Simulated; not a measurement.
# Co2Ge: what the fields show

```yaml
crystal:
  lattice:
    - [6.71692, 0.00000, 0.00000]
    - [0.00000, 6.71692, 0.00000]
    - [0.00000, 0.00000, 6.71692]
  atoms:
    - { symbol: Co, position: [0.62500, 0.12500, 0.12500] }
    - { symbol: Co, position: [0.12500, 0.62500, 0.12500] }
    - { symbol: Co, position: [0.12500, 0.12500, 0.62500] }
    - { symbol: Co, position: [0.62500, 0.62500, 0.62500] }
    - { symbol: Co, position: [0.62500, 0.37500, 0.37500] }
    - { symbol: Co, position: [0.12500, 0.87500, 0.37500] }
    - { symbol: Co, position: [0.12500, 0.37500, 0.87500] }
    - { symbol: Co, position: [0.62500, 0.87500, 0.87500] }
    - { symbol: Co, position: [0.87500, 0.37500, 0.12500] }
    - { symbol: Co, position: [0.37500, 0.87500, 0.12500] }
    - { symbol: Co, position: [0.37500, 0.37500, 0.62500] }
    - { symbol: Co, position: [0.87500, 0.87500, 0.62500] }
    - { symbol: Co, position: [0.87500, 0.12500, 0.37500] }
    - { symbol: Co, position: [0.37500, 0.62500, 0.37500] }
    - { symbol: Co, position: [0.37500, 0.12500, 0.87500] }
    - { symbol: Co, position: [0.87500, 0.62500, 0.87500] }
    - { symbol: Ge, position: [0.00000, 0.00000, 0.00000] }
    - { symbol: Ge, position: [0.50000, 0.50000, 0.00000] }
    - { symbol: Ge, position: [0.50000, 0.00000, 0.50000] }
    - { symbol: Ge, position: [0.00000, 0.50000, 0.50000] }
    - { symbol: Ge, position: [0.25000, 0.25000, 0.25000] }
    - { symbol: Ge, position: [0.75000, 0.75000, 0.25000] }
    - { symbol: Ge, position: [0.75000, 0.25000, 0.75000] }
    - { symbol: Ge, position: [0.25000, 0.75000, 0.75000] }
```

Space group Fd-3m; started from the cubic Laves (C15)_227 prototype, which need not be the ambient phase; spin-polarised.

Method: DFT PBE, scalar-relativistic, plane waves, PAW.

The density is the valence pseudo-density of a PAW calculation; it isn't the true density close to the nuclei.

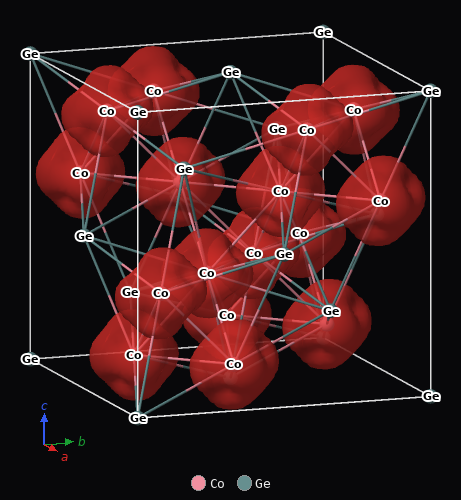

Figure 1. Isosurface of the spin density (up minus down) at +0.04 e/Å³ (red), seen slightly off an axis. Sticks mark near contacts.

Q: Which atoms carry the moments, and with what signs?

A: The largest spin moments sit on Co: +1.0 μB (×16) in one cell of 24 atoms: parallel moments (a ferromagnetic arrangement) in this solution. The cell of the calculation (6 atoms) carries 3.9 μB of net spin moment.

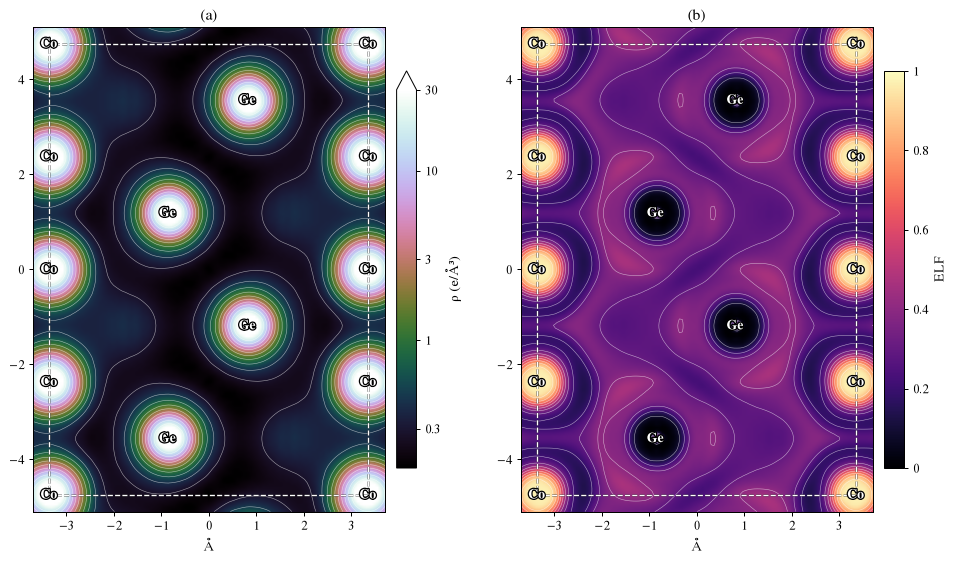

Figure 2. (a) valence electron density; (b) electron localisation function on the (110) plane of the conventional cell.

Q: What does the map show?

A:
- The plane passes through Co and Ge nuclei.
- Co–Co (2.37 Å): the density is about 0.41 e/Å³ at the midpoint; the ELF is about 0.25 at the midpoint: no shared electron pair shows on this line.
- Co–Ge (2.78 Å): the density is about 0.25 e/Å³ at the midpoint; the ELF is about 0.35 at the midpoint.
- Between the atoms the lowest density in this plane is 0.18 e/Å³.
- The features right at Co lie inside the PAW spheres, where the map follows smoothed inner orbitals and isn't to be read closely.

Q: Does the calculation make it a metal, or give it a gap?

A: It is metallic or semimetallic at this level of theory: no gap opens.

Cost: the PBE cell relaxation behind this (6 atoms in its input) took 91 s of wall time on one thread of Intel Xeon 6975P-C (Granite Rapids), with a peak memory of 0.66 GiB. The command was `dft run input.yaml --threads 1 --pin off --max-ram 2560MiB --backend cpu --events-out ev --progress --plain --runs-dir out`. The host was shared, so the time is rough. The program was a development build.
